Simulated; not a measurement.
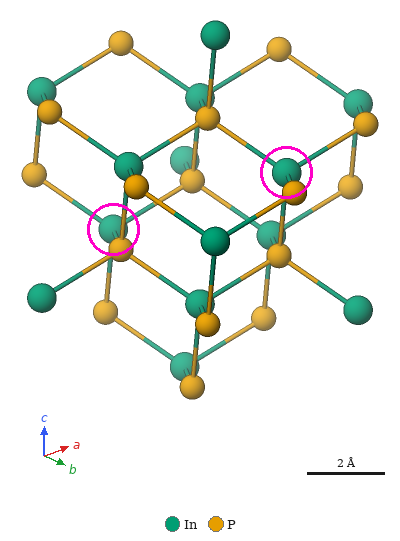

Perfect InP. Style: ball-and-stick. Shown: the atoms within 6.0 Å of one point, from a free direction.

All numbers below come from an electronic-structure code, DFT, PBEsol, PAW, plane waves. Set-up: plane-wave cutoff 420 eV; k-point mesh 1 × 1 × 1; mesh shifted by (0.25, 0.25, 0.25); collinear spin. Fermi-Dirac smearing of 0.01 eV. The axes drawn are those of the host's conventional cell.

Two indium atoms are replaced by tin, the two sites 5.9 Å apart at the ringed places, in charge state 0. The supercell has 64 sites, and the atoms are relaxed at the host's cell.

> Predict the relaxed surroundings of the defect.

One site: in the host the In atom has 4 P at 2.55 Å; the Sn atom ends with 4 P at 2.56 to 2.58 Å. The other site: in the host the In atom has 4 P at 2.55 Å; the Sn atom ends with 4 P at 2.56 to 2.57 Å. Of the host's atoms, a phosphorus atom moves furthest from its site, by 0.06 Å. The cell ends without a net magnetic moment.

The relaxed defect, seen from the same direction:

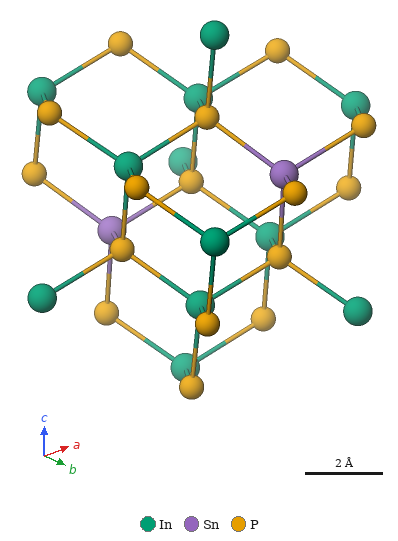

Cost: the PBEsol relaxation behind this (64 atoms in its input) took 11 s on one NVIDIA GB300 GPU, with 8 threads of Arm Neoverse V2. Launch command: `dft run in.yaml --threads 8 --pin off --max-ram 118750MiB --runs-dir r --events-out ev --progress --plain --backend cuda --devices 0,`. The machine was shared with other jobs. The program was a development build.
